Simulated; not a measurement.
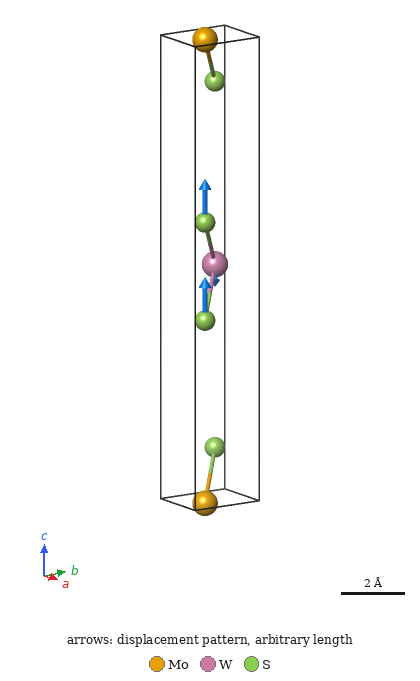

One vibrational mode of a crystal of MoWS₄ (a generated structure) at the zone centre. The blue arrows are the displacements of the atoms (eigenvector over the root of the mass), of arbitrary overall length and sign. A ball-and-stick model of the cell of the calculation, seen slightly off an axis.

Computed with an electronic-structure code, DFT PBE, scalar-relativistic, plane waves, PAW. (plane-wave cutoff 420 eV; k-point mesh 12 × 12 × 2; occupations fixed; no spin polarisation)

Frequencies are those without the non-analytic (LO–TO) term.

Give the symmetry, activity and frequency of this mode.

This is the A₂″ mode at 52.8 meV, optical level 9 of 10, counted from below, infrared-active by symmetry. The Mo atoms stay at rest; the S (2h) atoms hardly move; the S (2i) sublattice moves against the W sublattice, along c; the kinetic energy is shared as S 74 %, W 26 %. Its infrared intensity is 0.014 (D/Å)²/amu.

Cost: the PBE phonon run behind this took 13 min of wall time on one thread of Intel Xeon 6975P-C (Granite Rapids), with a peak memory of 1.7 GiB. The host was shared with other jobs. The program was a development build.
